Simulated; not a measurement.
**Molecular dynamics, with input and output: KCl (part 1 of 2)**

- system: KCl (4 atoms in the cell)
- method: DFT, r2SCAN, plane waves, PAW, no spin polarisation

The structure was built on a prototype by a generator. The geometry comes from this level: r2SCAN. It belongs to a series of runs on one base structure; here: npt_langevin at 800 K. Figures and captions count atoms from 1; the log counts them from 0 in places.

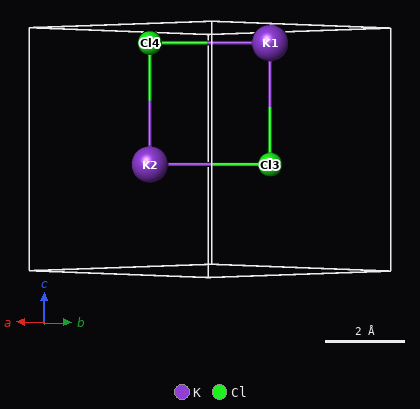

Fig. 1: The input geometry (ball-and-stick view of the cell of the calculation, seen at an oblique angle; atoms are numbered from 1 in the order of the input).

Summary:

- outcome: finished
- mean temperature over the second half: 421 K
- trajectory: 30 steps, 30 fs
- ensemble: npt_langevin
- temperature in the input: 800 K
- time step: 1.0 fs
- space group of the start (tolerance 0.01 Å): P6₃/mmc (194)
- electrons treated: 32
- potential energy (free energy of the electrons) (last step): −5260.5323 eV
- Fermi energy (last step): 1.807 eV
- pressure (without the kinetic term) (last step): 0.33 GPa
- largest force (length of the vector) (last step): 0.668 eV/Å
- hardware: 4 threads of Intel Xeon @ 2.70GHz, 189 GiB of memory available, shared host
- wall time: 2.8 min (CPU time 10 min)
- peak memory: 0.85 GiB

Notes:

The k-point mesh may be coarse for a cell of this size, so the results may not be converged. So short a trajectory is not equilibrated. The logged temperature at the start can lie below the typed one, since it is counted over all degrees of freedom.

The input:
```yaml
crystal:
  lattice:
    - [5.3438035411, 0.0, 0.0]
    - [-2.6719017706, 4.6278696194, 0.0]
    - [0.0, 0.0, 6.2391672516]
  atoms:
    - { symbol: K, position: [0.3333333333, 0.6666666667, -0.0625] }
    - { symbol: K, position: [0.6666666667, 0.3333333333, 0.4375] }
    - { symbol: Cl, position: [0.3333333333, 0.6666666667, 0.4375] }
    - { symbol: Cl, position: [0.6666666667, 0.3333333333, 0.9375] }
kpoints:
  mp_grid: { grid: [6, 6, 2] }
hamiltonian:
  xc: r2scan
scf:
  occupations: { method: fermi_dirac, width: 0.069 }
md:
  ensemble: npt_langevin
  temperature: 800
  timestep: 1.0
  n_steps: 30
  initial_velocities: maxwell_boltzmann
  seed: 9672
```

Launch command:
```bash
dft run input.yaml --threads 4 --pin off --max-ram 3686MiB --backend cpu --events-out ev --progress --plain --runs-dir out
```

What the program printed:
```
Warning: md: disabling space-group detection — thermal motion breaks the input geometry's symmetry, so no spatial operation reduces the k-mesh or symmetrises the density; time reversal is kept, so that k and −k are solved as one point where they differ and the mesh holds both, and exact exchange and, on two spinor components, a DFT+U term hold to it where the run has them: on two components no moment then forms, and a state that bears one, which a typed moment (crystal.atoms[].spin; refused beside efield: under a hybrid functional) reaches, can lie lower, under hf by electronvolts; crystal.symmetry.detect: false (a key that needs symmetry detection or time reversal refuses this as the deck is read) with time_reversal: false beside it drops time reversal too
Engine: dft, x86_64-unknown-linux-gnu
Pseudopotentials: kind: paw
Pseudopotential: K, paw, valence charge 9, recommended cutoff 500 eV (meta_gga), K.paw
Pseudopotential: Cl, paw, valence charge 7, recommended cutoff 500 eV (meta_gga), Cl.paw
Functional definition: r2SCAN
  parameter k0 = 0.174
  parameter k1 = 0.065
  parameter a1 = 4.9479
  exchange = r2scan_x(k0 = k0, k1 = k1, a1 = a1)
  correlation = r2scan_c
Crystal: 4 atoms, lattice volume = 154.297 Å³
Basis set: ecut = 500 eV (smoothed over ±3.0 %; plane waves to 520.2 eV, density to 2080.8 eV), 4139 PW (Γ), exchange–correlation on 160×160×192 points (64 copies of the dense FFT grid, shifted against one another)
Bands: 20, of which v1, the nominal top of the filled ones, is band 16 counted from 1 (15 counted from 0)
Symmetry: 1 space group operations
k-points: 40 of 72 (time reversal used)
Non-local potential: K, projectors of the file, l = 0: 3, l = 1: 2, l = 2: 2
Non-local potential: Cl, projectors of the file, l = 0: 2, l = 1: 2, l = 2: 2
PAW form: soft (Blöchl's): semilocal exchange-correlation on the pseudo side does not see the compensation charge
PAW frozen core: K, regenerated for the run's functional (the file was generated under x = pbe(κ = 0.804, μ = 0.2195149727645171), c = pbe(β = 0.06672455060314922))
PAW frozen core: Cl, regenerated for the run's functional (the file was generated under x = pbe(κ = 0.804, μ = 0.2195149727645171), c = pbe(β = 0.06672455060314922))
PAW one-centre angular grid: K, 302 points (default); XC on 160 Gauss nodes
PAW one-centre angular grid: Cl, 302 points (default); XC on 160 Gauss nodes
Initial density: superposition of atomic densities (neutral atoms: chi_scale 0, normalization atom), corrected by the library's trained network
Initial wavefunctions: pseudopotential atomic-orbital guess
Functional: x = r2scan, c = r2scan; τ floored in thin density (d = 2e-4 eV/Å³)
SCF iter   1: F=—  HF=-5260.632365 eV  |F-HF|=—  |Δ(HF+E_count)|=         —  Δρ=3.44e-3  dr2=8.79e-3  dr2_τ=3.45e-3  ethr=1.77e-3  ⟨swp⟩=6.6  Hψ=4224  notcnv=0
preconditioner: auto → Resta (q_TF=auto, 2.099 Å⁻¹)  ε∞=2.1  [insulator: Δε(μ)=5.428 eV  Ē_g=14.860 eV  σ=0.069 eV  W_gap=1.00  n_scr=22 (ndim 8)  ℏωp=15.8 eV  f_vac=0.253  D(μ)=0.00/eV (n_scr^D=0)  ε∞_Penn≈2.1]
SCF iter   2: F=—  HF=-5260.672451 eV  |F-HF|=—  |Δ(HF+E_count)|=   4.01e-2  Δρ=1.72e-3  dr2=2.16e-3  dr2_τ=7.38e-5  ethr=2.75e-5  ⟨swp⟩=2.0  Hψ=1841  notcnv=0
SCF iter   3: F=—  HF=-5260.672711 eV  |F-HF|=—  |Δ(HF+E_count)|=   2.60e-4  Δρ=2.04e-4  dr2=6.13e-5  dr2_τ=7.16e-6  ethr=6.75e-6  ⟨swp⟩=2.4  Hψ=1428  notcnv=0
SCF iter   4: F=—  HF=-5260.672795 eV  |F-HF|=—  |Δ(HF+E_count)|=   8.42e-5  Δρ=3.80e-5  dr2=3.07e-6  dr2_τ=5.75e-7  ethr=1.91e-7  ⟨swp⟩=2.0  Hψ=1299  notcnv=0
SCF iter   5: F=—  HF=-5260.672898 eV  |F-HF|=—  |Δ(HF+E_count)|=   1.03e-4  Δρ=8.80e-6  dr2=2.83e-7  dr2_τ=1.44e-8  ethr=9.61e-9  ⟨swp⟩=2.0  Hψ=1040  notcnv=0
SCF iter   6: F=—  HF=-5260.672899 eV  |F-HF|=—  |Δ(HF+E_count)|=   9.72e-7  Δρ=2.60e-6  dr2=1.51e-8  dr2_τ=1.75e-9  ethr=8.85e-10  ⟨swp⟩=2.0  Hψ=1360  notcnv=0
SCF iter   7: F=-5260.672899 eV  HF=-5260.672899 eV  |F-HF|=5.01e-10  |Δ(HF+E_count)|=   2.84e-8  Δρ=9.54e-7  dr2=1.86e-9  dr2_τ=2.01e-10  ethr=1.25e-11  ⟨swp⟩=4.1  Hψ=2884  notcnv=0
SCF 1 converged in 7 iterations: F = -5260.672899 eV  dr2 = 1.86e-9
  greatest PAW one-centre occupation: 0.989 electrons in one spin orbital (limit 2), on the K atom at site 1 (counted from 0), in its partial waves of l = 0
md step     0: t =     0.00 fs  T =   600.0 K  F+E_penalty+E_count = -5260.67289869 eV  E_kin = 0.310224 eV  conserved = -5260.71004843 eV  P_inst = 0.2534 GPa  V = 154.2973 Å³  selection 1  (7 SCF iters)
Crystal: 4 atoms, lattice volume = 154.263 Å³
Initial density: handed on by an earlier stage of this run
Initial wavefunctions: those handed on with the density
iter 1 solved again at ethr=3.87e-7 eV; its pass at ethr=3.10e-3 eV (dr2=1.24e-4 eV) is discarded
SCF iter   1: F=—  HF=-5260.671532 eV  |F-HF|=—  |Δ(HF+E_count)|=         —  Δρ=2.90e-4  dr2=1.55e-4  dr2_τ=4.02e-3  ethr=3.87e-7  ⟨swp⟩=2.5  Hψ=5057  notcnv=0
automatic band count: iteration 1 solves 19 bands in place of 20: the levels show a gap, and the empty bands left out lie too high to hold charge; the band table lists the bands solved (type scf.n_extra_bands for more)
preconditioner: auto → Resta (q_TF=auto, 2.099 Å⁻¹)  ε∞=2.2  [insulator: Δε(μ)=5.352 eV  Ē_g=14.469 eV  σ=0.069 eV  W_gap=1.00  n_scr=22 (ndim 8)  ℏωp=15.8 eV  f_vac=0.257  D(μ)=0.00/eV (n_scr^D=0)  ε∞_Penn≈2.2]
SCF iter   2: F=—  HF=-5260.672561 eV  |F-HF|=—  |Δ(HF+E_count)|=   1.03e-3  Δρ=1.38e-4  dr2=3.80e-5  dr2_τ=2.25e-6  ethr=3.87e-7  ⟨swp⟩=2.0  Hψ=1520  notcnv=0
SCF iter   3: F=—  HF=-5260.672549 eV  |F-HF|=—  |Δ(HF+E_count)|=   1.19e-5  Δρ=5.26e-5  dr2=2.59e-6  dr2_τ=6.41e-7  ethr=1.19e-7  ⟨swp⟩=2.8  Hψ=1447  notcnv=0
SCF iter   4: F=—  HF=-5260.672647 eV  |F-HF|=—  |Δ(HF+E_count)|=   9.76e-5  Δρ=1.62e-5  dr2=3.24e-7  dr2_τ=2.28e-8  ethr=8.09e-9  ⟨swp⟩=2.0  Hψ=1236  notcnv=0
SCF iter   5: F=—  HF=-5260.672647 eV  |F-HF|=—  |Δ(HF+E_count)|=   3.84e-7  Δρ=2.34e-6  dr2=1.50e-8  dr2_τ=4.36e-10  ethr=1.01e-9  ⟨swp⟩=2.5  Hψ=1363  notcnv=0
SCF iter   6: F=-5260.672647 eV  HF=-5260.672647 eV  |F-HF|=6.18e-10  |Δ(HF+E_count)|=   2.19e-8  Δρ=4.80e-7  dr2=5.04e-10  dr2_τ=4.18e-11  ethr=1.25e-11  ⟨swp⟩=4.0  Hψ=2776  notcnv=0
SCF 2 converged in 6 iterations: F = -5260.672647 eV  dr2 = 5.04e-10
md step     1: t =     1.00 fs  T =   645.8 K  F+E_penalty+E_count = -5260.67264736 eV  E_kin = 0.333909 eV  conserved = -5260.71005389 eV  P_inst = 0.2739 GPa  V = 154.2632 Å³  selection 1  (6 SCF iters)
[... from here on the SCF iterations and repeated set-up lines of each step are left out, up to the last step ...]
SCF 3 converged in 6 iterations: F = -5260.671942 eV  dr2 = 6.46e-10
md step     2: t =     2.00 fs  T =   552.2 K  F+E_penalty+E_count = -5260.67194158 eV  E_kin = 0.285503 eV  conserved = -5260.71004244 eV  P_inst = 0.2440 GPa  V = 154.2519 Å³  selection 1  (6 SCF iters)
SCF 4 converged in 6 iterations: F = -5260.670821 eV  dr2 = 7.77e-10
md step     3: t =     3.00 fs  T =   613.9 K  F+E_penalty+E_count = -5260.67082097 eV  E_kin = 0.317400 eV  conserved = -5260.71004906 eV  P_inst = 0.2651 GPa  V = 154.3039 Å³  selection 1  (6 SCF iters)
SCF 5 converged in 6 iterations: F = -5260.669323 eV  dr2 = 8.89e-10
md step     4: t =     4.00 fs  T =   483.8 K  F+E_penalty+E_count = -5260.66932256 eV  E_kin = 0.250160 eV  conserved = -5260.71003803 eV  P_inst = 0.2125 GPa  V = 154.4239 Å³  selection 1  (6 SCF iters)
SCF 6 converged in 5 iterations: F = -5260.667548 eV  dr2 = 4.16e-10
md step     5: t =     5.00 fs  T =   480.3 K  F+E_penalty+E_count = -5260.66754815 eV  E_kin = 0.248332 eV  conserved = -5260.71003912 eV  P_inst = 0.1968 GPa  V = 154.6416 Å³  selection 1  (5 SCF iters)
SCF 7 converged in 5 iterations: F = -5260.665308 eV  dr2 = 2.62e-10
md step     6: t =     6.00 fs  T =   551.6 K  F+E_penalty+E_count = -5260.66530830 eV  E_kin = 0.285220 eV  conserved = -5260.71004351 eV  P_inst = 0.2145 GPa  V = 154.8090 Å³  selection 1  (5 SCF iters)
SCF 8 converged in 5 iterations: F = -5260.662577 eV  dr2 = 4.75e-10
md step     7: t =     7.00 fs  T =   532.1 K  F+E_penalty+E_count = -5260.66257726 eV  E_kin = 0.275127 eV  conserved = -5260.71004273 eV  P_inst = 0.2104 GPa  V = 154.8815 Å³  selection 1  (5 SCF iters)
SCF 9 converged in 4 iterations: F = -5260.659535 eV  dr2 = 1.85e-9
md step     8: t =     8.00 fs  T =   465.3 K  F+E_penalty+E_count = -5260.65953455 eV  E_kin = 0.240558 eV  conserved = -5260.71003852 eV  P_inst = 0.1956 GPa  V = 154.9011 Å³  selection 1  (4 SCF iters)
SCF 10 converged in 5 iterations: F = -5260.656383 eV  dr2 = 1.43e-10
md step     9: t =     9.00 fs  T =   380.8 K  F+E_penalty+E_count = -5260.65638287 eV  E_kin = 0.196897 eV  conserved = -5260.71003084 eV  P_inst = 0.1782 GPa  V = 154.8858 Å³  selection 1  (5 SCF iters)
SCF 11 converged in 6 iterations: F = -5260.653144 eV  dr2 = 3.69e-10
md step    10: t =    10.00 fs  T =   378.8 K  F+E_penalty+E_count = -5260.65314442 eV  E_kin = 0.195847 eV  conserved = -5260.71002936 eV  P_inst = 0.1889 GPa  V = 154.8874 Å³  selection 1  (6 SCF iters)
SCF 12 converged in 4 iterations: F = -5260.649642 eV  dr2 = 9.24e-10
md step    11: t =    11.00 fs  T =   375.9 K  F+E_penalty+E_count = -5260.64964169 eV  E_kin = 0.194354 eV  conserved = -5260.71002918 eV  P_inst = 0.2000 GPa  V = 154.8917 Å³  selection 1  (4 SCF iters)
SCF 13 converged in 4 iterations: F = -5260.646060 eV  dr2 = 2.91e-9
md step    12: t =    12.00 fs  T =   303.8 K  F+E_penalty+E_count = -5260.64606006 eV  E_kin = 0.157090 eV  conserved = -5260.71002141 eV  P_inst = 0.1901 GPa  V = 154.8605 Å³  selection 1  (4 SCF iters)
SCF 14 converged in 5 iterations: F = -5260.642373 eV  dr2 = 1.62e-10
md step    13: t =    13.00 fs  T =   350.6 K  F+E_penalty+E_count = -5260.64237317 eV  E_kin = 0.181284 eV  conserved = -5260.71002277 eV  P_inst = 0.2218 GPa  V = 154.8430 Å³  selection 1  (5 SCF iters)
SCF 15 converged in 4 iterations: F = -5260.638407 eV  dr2 = 3.46e-9
md step    14: t =    14.00 fs  T =   326.4 K  F+E_penalty+E_count = -5260.63840718 eV  E_kin = 0.168758 eV  conserved = -5260.71002238 eV  P_inst = 0.2254 GPa  V = 154.8666 Å³  selection 1  (4 SCF iters)
SCF 16 converged in 4 iterations: F = -5260.634081 eV  dr2 = 1.89e-9
md step    15: t =    15.00 fs  T =   405.3 K  F+E_penalty+E_count = -5260.63408114 eV  E_kin = 0.209559 eV  conserved = -5260.71002899 eV  P_inst = 0.2676 GPa  V = 154.8847 Å³  selection 1  (4 SCF iters)
SCF 17 converged in 4 iterations: F = -5260.629620 eV  dr2 = 3.41e-9
md step    16: t =    16.00 fs  T =   324.7 K  F+E_penalty+E_count = -5260.62962024 eV  E_kin = 0.167876 eV  conserved = -5260.71002163 eV  P_inst = 0.2535 GPa  V = 154.9012 Å³  selection 1  (4 SCF iters)
SCF 18 converged in 5 iterations: F = -5260.625106 eV  dr2 = 6.73e-10
md step    17: t =    17.00 fs  T =   339.7 K  F+E_penalty+E_count = -5260.62510555 eV  E_kin = 0.175633 eV  conserved = -5260.71002565 eV  P_inst = 0.2771 GPa  V = 154.8827 Å³  selection 1  (5 SCF iters)
SCF 19 converged in 5 iterations: F = -5260.620326 eV  dr2 = 1.20e-9
md step    18: t =    18.00 fs  T =   314.5 K  F+E_penalty+E_count = -5260.62032647 eV  E_kin = 0.162601 eV  conserved = -5260.71002093 eV  P_inst = 0.2888 GPa  V = 154.8482 Å³  selection 1  (5 SCF iters)
SCF 20 converged in 4 iterations: F = -5260.615118 eV  dr2 = 2.66e-9
md step    19: t =    19.00 fs  T =   397.5 K  F+E_penalty+E_count = -5260.61511804 eV  E_kin = 0.205519 eV  conserved = -5260.71002939 eV  P_inst = 0.3391 GPa  V = 154.8288 Å³  selection 1  (4 SCF iters)
SCF 21 converged in 6 iterations: F = -5260.609151 eV  dr2 = 5.81e-10
md step    20: t =    20.00 fs  T =   404.6 K  F+E_penalty+E_count = -5260.60915125 eV  E_kin = 0.209203 eV  conserved = -5260.71003406 eV  P_inst = 0.3658 GPa  V = 154.8035 Å³  selection 1  (6 SCF iters)
SCF 22 converged in 4 iterations: F = -5260.602671 eV  dr2 = 3.52e-9
md step    21: t =    21.00 fs  T =   382.2 K  F+E_penalty+E_count = -5260.60267104 eV  E_kin = 0.197615 eV  conserved = -5260.71003394 eV  P_inst = 0.3847 GPa  V = 154.7675 Å³  selection 1  (4 SCF iters)
SCF 23 converged in 4 iterations: F = -5260.595668 eV  dr2 = 3.38e-9
md step    22: t =    22.00 fs  T =   431.3 K  F+E_penalty+E_count = -5260.59566787 eV  E_kin = 0.222992 eV  conserved = -5260.71003936 eV  P_inst = 0.4274 GPa  V = 154.7700 Å³  selection 1  (4 SCF iters)
SCF 24 converged in 5 iterations: F = -5260.588054 eV  dr2 = 3.16e-10
md step    23: t =    23.00 fs  T =   462.0 K  F+E_penalty+E_count = -5260.58805390 eV  E_kin = 0.238887 eV  conserved = -5260.71003930 eV  P_inst = 0.4598 GPa  V = 154.8369 Å³  selection 1  (5 SCF iters)
SCF 25 converged in 4 iterations: F = -5260.580154 eV  dr2 = 2.54e-9
md step    24: t =    24.00 fs  T =   446.3 K  F+E_penalty+E_count = -5260.58015393 eV  E_kin = 0.230740 eV  conserved = -5260.71003609 eV  P_inst = 0.4702 GPa  V = 154.9705 Å³  selection 1  (4 SCF iters)
SCF 26 converged in 5 iterations: F = -5260.571830 eV  dr2 = 4.26e-10
md step    25: t =    25.00 fs  T =   473.7 K  F+E_penalty+E_count = -5260.57182990 eV  E_kin = 0.244916 eV  conserved = -5260.71004392 eV  P_inst = 0.4880 GPa  V = 155.2013 Å³  selection 1  (5 SCF iters)
SCF 27 converged in 5 iterations: F = -5260.563058 eV  dr2 = 7.20e-10
md step    26: t =    26.00 fs  T =   499.1 K  F+E_penalty+E_count = -5260.56305783 eV  E_kin = 0.258033 eV  conserved = -5260.71004318 eV  P_inst = 0.4997 GPa  V = 155.5048 Å³  selection 1  (5 SCF iters)
SCF 28 converged in 5 iterations: F = -5260.554451 eV  dr2 = 4.09e-10
md step    27: t =    27.00 fs  T =   474.0 K  F+E_penalty+E_count = -5260.55445114 eV  E_kin = 0.245078 eV  conserved = -5260.71003383 eV  P_inst = 0.4930 GPa  V = 155.8052 Å³  selection 1  (5 SCF iters)
SCF 29 converged in 4 iterations: F = -5260.546590 eV  dr2 = 2.14e-9
md step    28: t =    28.00 fs  T =   472.3 K  F+E_penalty+E_count = -5260.54659043 eV  E_kin = 0.244202 eV  conserved = -5260.71002346 eV  P_inst = 0.4925 GPa  V = 156.1012 Å³  selection 1  (4 SCF iters)
SCF 30 converged in 4 iterations: F = -5260.539413 eV  dr2 = 3.92e-9
md step    29: t =    29.00 fs  T =   476.0 K  F+E_penalty+E_count = -5260.53941322 eV  E_kin = 0.246101 eV  conserved = -5260.71001765 eV  P_inst = 0.4919 GPa  V = 156.3946 Å³  selection 1  (4 SCF iters)
Crystal: 4 atoms, lattice volume = 156.639 Å³
Basis set: ecut = 500 eV (smoothed over ±3.0 %; plane waves to 520.2 eV, density to 2080.8 eV), 4187 PW (Γ), exchange–correlation on 160×160×192 points (64 copies of the dense FFT grid, shifted against one another)
iter 1 solved again at ethr=3.52e-7 eV; its pass at ethr=3.10e-3 eV (dr2=1.13e-4 eV) is discarded
SCF iter   1: F=—  HF=-5260.530987 eV  |F-HF|=—  |Δ(HF+E_count)|=         —  Δρ=2.78e-4  dr2=1.60e-4  dr2_τ=3.48e-3  ethr=3.52e-7  ⟨swp⟩=2.2  Hψ=5388  notcnv=0
preconditioner: auto → Resta (q_TF=auto, 2.094 Å⁻¹)  ε∞=2.1  [insulator: Δε(μ)=5.334 eV  Ē_g=14.741 eV  σ=0.069 eV  W_gap=1.00  n_scr=22 (ndim 8)  ℏωp=15.7 eV  f_vac=0.264  D(μ)=0.00/eV (n_scr^D=0)  ε∞_Penn≈2.1]
SCF iter   2: F=—  HF=-5260.532179 eV  |F-HF|=—  |Δ(HF+E_count)|=   1.19e-3  Δρ=1.34e-4  dr2=3.76e-5  dr2_τ=2.19e-6  ethr=3.52e-7  ⟨swp⟩=2.0  Hψ=1595  notcnv=0
SCF iter   3: F=—  HF=-5260.532165 eV  |F-HF|=—  |Δ(HF+E_count)|=   1.39e-5  Δρ=5.28e-5  dr2=3.08e-6  dr2_τ=5.64e-7  ethr=1.18e-7  ⟨swp⟩=2.7  Hψ=1510  notcnv=0
SCF iter   4: F=—  HF=-5260.532259 eV  |F-HF|=—  |Δ(HF+E_count)|=   9.38e-5  Δρ=1.50e-5  dr2=2.92e-7  dr2_τ=2.33e-8  ethr=9.61e-9  ⟨swp⟩=2.0  Hψ=1282  notcnv=0
SCF iter   5: F=—  HF=-5260.532259 eV  |F-HF|=—  |Δ(HF+E_count)|=   3.02e-7  Δρ=2.35e-6  dr2=2.15e-8  dr2_τ=7.19e-10  ethr=9.12e-10  ⟨swp⟩=2.0  Hψ=1385  notcnv=0
SCF iter   6: F=-5260.532259 eV  HF=-5260.532259 eV  |F-HF|=1.76e-9  |Δ(HF+E_count)|=   2.29e-8  Δρ=7.51e-7  dr2=1.53e-9  dr2_τ=1.14e-10  ethr=1.25e-11  ⟨swp⟩=4.0  Hψ=2800  notcnv=0
SCF 31 converged in 6 iterations: F = -5260.532259 eV  dr2 = 1.53e-9
md step    30: t =    30.00 fs  T =   430.3 K  F+E_penalty+E_count = -5260.53225929 eV  E_kin = 0.222467 eV  conserved = -5260.71001512 eV  P_inst = 0.4785 GPa  V = 156.6391 Å³  selection 1  (6 SCF iters)
Basis set: ecut = 500 eV, 3971 PW (Γ), exchange–correlation on 160×160×192 points (64 copies of the dense FFT grid, shifted against one another)
Initial wavefunctions: pseudopotential atomic-orbital guess (no wavefunctions were taken with the density)
iter 1 solved again at ethr=3.19e-7 eV; its pass at ethr=3.10e-3 eV (dr2=1.02e-4 eV) is discarded
SCF iter   1: F=—  HF=-5260.532163 eV  |F-HF|=—  |Δ(HF+E_count)|=         —  Δρ=1.45e-6  dr2=4.32e-9  dr2_τ=1.24e-9  ethr=3.19e-7  ⟨swp⟩=3.4  Hψ=6335  notcnv=0
eigensolver tolerance schedule: the retry pair's looser diagonalisation over-reported the residual by 23598.08 of it (diagonalisation noise at an unbounded share of the residual, at the tolerance the schedule requests for it); recorded, not acted on — ethr = c·dr2/N_el stays at c = 1.0e-1
preconditioner: auto → Resta (q_TF=auto, 2.094 Å⁻¹)  ε∞=2.1  [insulator: Δε(μ)=5.334 eV  Ē_g=14.745 eV  σ=0.069 eV  W_gap=1.00  n_scr=22 (ndim 8)  ℏωp=15.7 eV  f_vac=0.264  D(μ)=0.00/eV (n_scr^D=0)  ε∞_Penn≈2.1]
SCF iter   2: F=—  HF=-5260.532253 eV  |F-HF|=—  |Δ(HF+E_count)|=   9.01e-5  Δρ=1.16e-6  dr2=2.14e-9  dr2_τ=5.37e-10  ethr=1.25e-11  ⟨swp⟩=2.9  Hψ=3789  notcnv=0
SCF iter   3: F=-5260.532253 eV  HF=-5260.532253 eV  |F-HF|=7.41e-10  |Δ(HF+E_count)|=  2.04e-10  Δρ=7.03e-7  dr2=6.77e-10  dr2_τ=6.61e-11  ethr=6.68e-12  ⟨swp⟩=2.2  Hψ=2566  notcnv=0
SCF 32 converged in 3 iterations: F = -5260.532253 eV  dr2 = 6.77e-10
```
